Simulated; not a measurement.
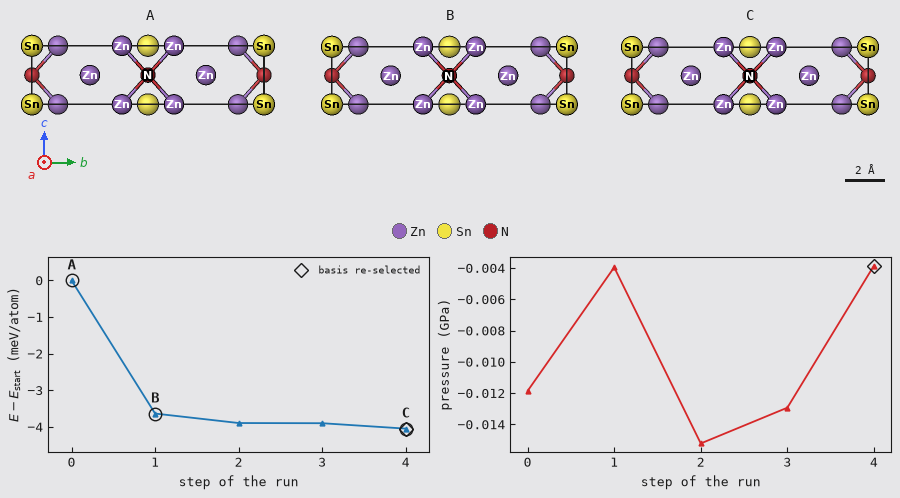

Frames of a relaxation of a crystal of Zn4SnN (a generated structure, set up in Cmmm), marked on the history of the run. The picture is a ball-and-stick view of the conventional cell (2 times the calculation's cell), seen along the a axis. Lengths and directions refer to the drawn axes.

Computed with DFT PBE, scalar-relativistic, plane waves, PAW. (plane-wave cutoff 420 eV; k-point mesh 8 × 8 × 12; occupations gaussian; smearing width 0.1 eV; no spin polarisation; cell and atoms relaxed; force threshold 0.01 eV/Å; at most 80 steps)

Q: Describe the path.

A: The largest moves relative to the cell, 0.005 Å, are those of Zn atoms. N and Sn stay in place. The drawn cell changes as follows: a 5.473 → 5.536 Å (+1.2 %), b 12.184 → 12.399 Å (+1.8 %), c 3.076 → 3.010 Å (−2.2 %); the volume changes by +0.7 %. Some distances before and after: N–Zn 2.057 → 2.045 Å. Bond angles that change, for instance: N–Zn–N 96.8° → 94.8°, Zn–N–Zn 96.8° → 94.8°, Zn–N–Zn 83.2° → 85.2°. The space group stays Cmmm (No. 65). Over 3 accepted moves (4 points after the start) the energy falls by 4.0 meV per atom. The largest force component goes from 0.037 to 0.0017 eV/Å. The pressure goes from −0.01 to 0.00 GPa. The SCF was repeated once at an unchanged geometry on a basis and grid sized afresh for the cell, which shifted the energy by 0.1 meV per atom at most. Cost: 3.3 min on 1 thread of Intel(R) Xeon(R) Processor @ 2.70GHz, on a shared host, peak memory 0.75 GiB. Energy changes below include the shifts from bases selected anew. From step 0 to 1: volume +0.3 %, energy −3.6 meV per atom. From step 1 to 4: volume +0.4 %, energy −0.4 meV per atom.

Limits of the set-up: without a dispersion correction the spacing of layers or molecules that only dispersion holds together is unreliable.
